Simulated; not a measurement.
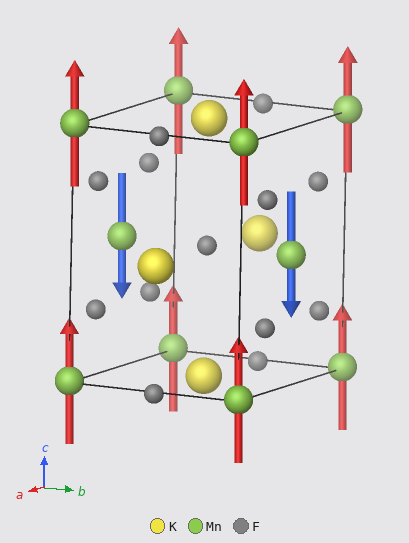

Structure drawing (spheres-only), viewed slightly off an axis. One simulation cell is outlined, and atoms on its boundary appear in each equivalent place. Arrows are the site magnetic moments above 0.25 μB (those induced on non-metal atoms are left out); longer means larger, and red and blue are up and down (without spin-orbit coupling the axis itself is arbitrary).

This is the lowest state found for KMnF3. Run with DFT, PAW plane waves, r2SCAN+U and these settings: plane-wave cutoff 500 eV, Brillouin-zone sampling on a 3×4×3 mesh, Fermi-Dirac smearing of 0.016 eV, U_eff = 2.94 eV on Mn d, collinear spins.

### What is the magnetic arrangement?

Antiferromagnetic (within this cell). Site moments: 1 Mn +4.2 μB and 1 Mn −4.2 μB. The net spin moment of the whole cell is 0.0 μB.

The picture shows a known structure type with the cell strained and the atoms shaken on purpose; the geometry isn't optimised. A calculation with the program used it as input.

Cost: the run behind this (10 atoms in its input) took 2.1 min on 2 threads (processor not recorded). The program was a development build.
